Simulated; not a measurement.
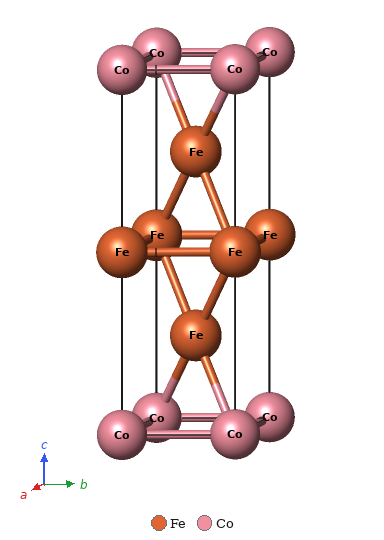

Drawn in the ball-and-stick manner and seen slightly off an axis. The simulation cell is drawn as a box.

```yaml
crystal:
  lattice:
    - [1.41957, -2.01604, 0.00000]
    - [1.41957, 2.01604, 0.00000]
    - [0.00000, 0.00000, 8.05829]
  atoms:
    - { symbol: Fe, position: [0.50000, 0.50000, 0.75191] }
    - { symbol: Fe, position: [0.00000, 0.00000, 0.50000] }
    - { symbol: Fe, position: [0.50000, 0.50000, 0.24809] }
    - { symbol: Co, position: [0.00000, 0.00000, 0.00000] }
```

Computational set-up: unnamed code, DFT PBE, scalar-relativistic, plane waves, PAW, a kinetic-energy cutoff of 420 eV, k-points on a 20×20×6 grid, Gaussian smearing of 0.1 eV, collinear spins. The state is ferromagnetic.

State the Bader charges by element.

Answer. Fe -0.01 to +0.05 e; Co -0.10 e. Little charge moves, as in a metallic or covalent solid.

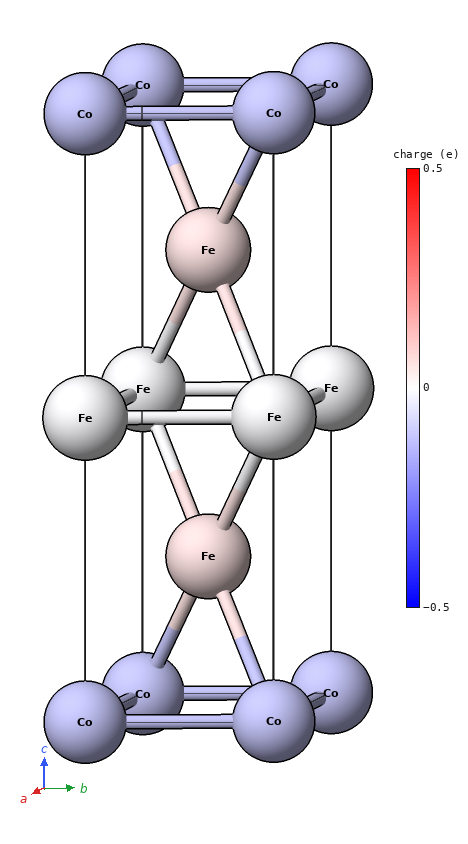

The atoms coloured by those charges.

Origin of the cell: a structure type filled with these elements by a generator (whether the compound takes this form wasn't checked). Earlier steps of the study may have refined or changed the cell and positions. It went into a calculation with the program.

Timing: the run behind this (4 atoms in its input, 2 SCF iterations) took 31 s on 4 threads of Intel Xeon 6975P-C (Granite Rapids), with a peak memory of 1.5 GiB. Command: `dft run input.yaml --threads 4 --pin off --max-ram 8192MiB --backend cpu --events-out ev --progress --plain --runs-dir out`. The host was shared, and the program was a development build.
